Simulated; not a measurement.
Scan of the k-point mesh.
- system: Sr (Fd-3m, 2 atoms in the cell)
- method: DFT, PBE, all-electron LAPW, scalar-relativistic; cutoff 90.69 eV, Fermi–Dirac smearing of 0.08 eV
ΔE is the free energy less its value at the densest setting, 15×15×15.
Dashed lines or grey bands mark the tolerance: 1 meV/atom and 0.1 GPa.
Values: 3×3×3, 6×6×6, 8×8×8 and 15×15×15.

**How do the results converge (to 1 meV/atom and 0.1 GPa)?**

The free energy is within 1 meV/atom of the densest setting's value from 6×6×6 on. It is off by +7.9 meV/atom at 3×3×3. The pressure is within 0.1 GPa of the densest setting's value at every setting shown, 3×3×3 included. The largest deviation is 0.07 GPa.

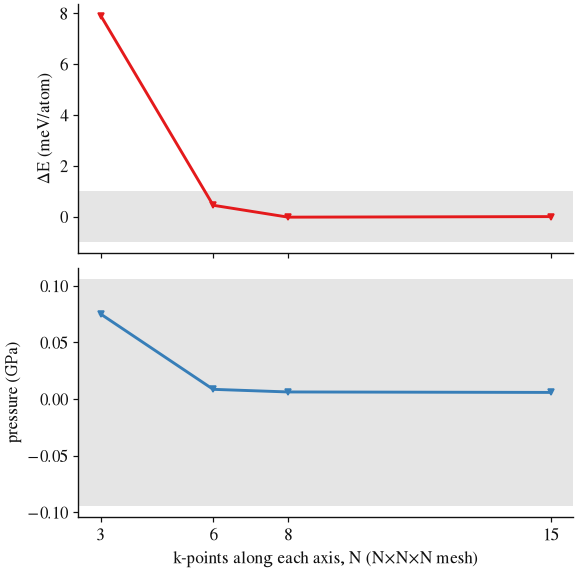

Cost: 4 timed runs behind this (inputs of 2 atoms) took 1.9 to 29 s of wall time each, on one thread (processor not recorded). The program was a development build.
